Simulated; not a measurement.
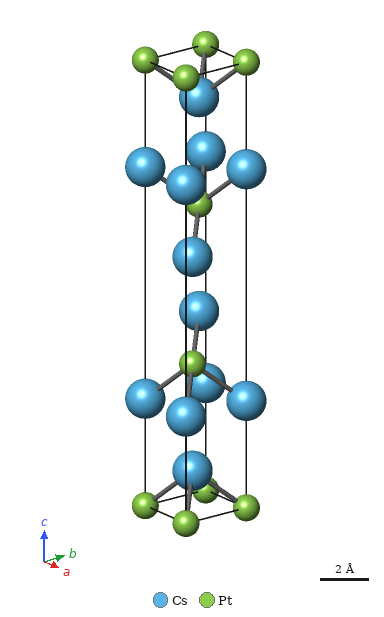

Shown here is a ball-and-stick view of the crystal, taken slightly off an axis. The edges of the conventional unit cell are marked. Cell: a = 4.32 Å, b = 4.32 Å, c = 19.27 Å, α = 90.00°, β = 90.00°, γ = 120.00°.

Provenance: a generated cell, made by putting these elements into a known structure type (the compound may or may not exist in this form). The atoms were relaxed in a fixed cell with the program, DFT, PAW plane waves, LDA, spin-orbit.

> State composition, symmetry and coordination.

The stoichiometry is Cs2Pt. The lattice is rhombohedral (trigonal R) and the space group R-3m (No. 166). Content of the cell: 6 Cs, 3 Pt (Z = 3). Each Cs atom is coordinated by three Pt in a trigonal pyramidal arrangement at about 3.1 Å. Each Pt is bonded to six Cs in an octahedral arrangement at about 3.1 Å. The contacts within bonding distance build Cs2Pt layers parallel to (001).

Level of theory: DFT, PAW plane waves, LDA, spin-orbit. Settings were wavefunction cutoff 420 eV, k-points about 0.34 Å⁻¹ apart, Gaussian smearing of 0.01 eV, no moments seeded, so the run stays non-magnetic, spinor wavefunctions.

> What is the electronic character?

A semiconductor at this level, with a gap of 0.86 eV on the k-mesh.

> List the Bader charges.

Cs +0.56 e; Pt -1.11 e.

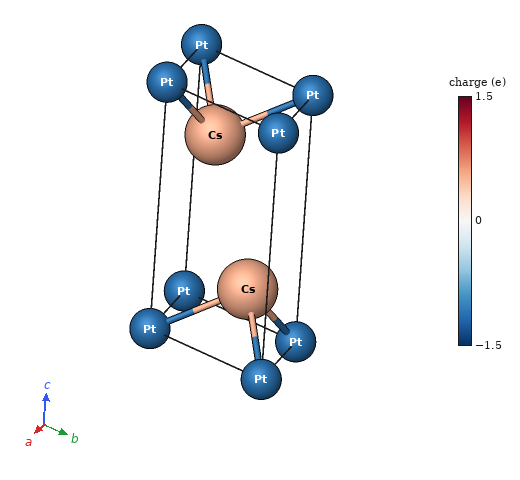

The atoms coloured by those charges. The run's cell of 3 atoms is drawn, so axes and origin can differ from the first picture.

> Can this geometry be taken as optimised?

No. All forces vanish to within 0.01 eV/Å. The pressure is 3.1 GPa, so the cell would expand.

Run time: the run behind this (3 atoms in its input) took 49 s on 2 threads (processor not recorded). Command: `dft run input.yaml --threads 2 --pin off --max-ram 3584MiB --backend cpu --events-out ev --progress --plain --runs-dir out`. The program was a development build.
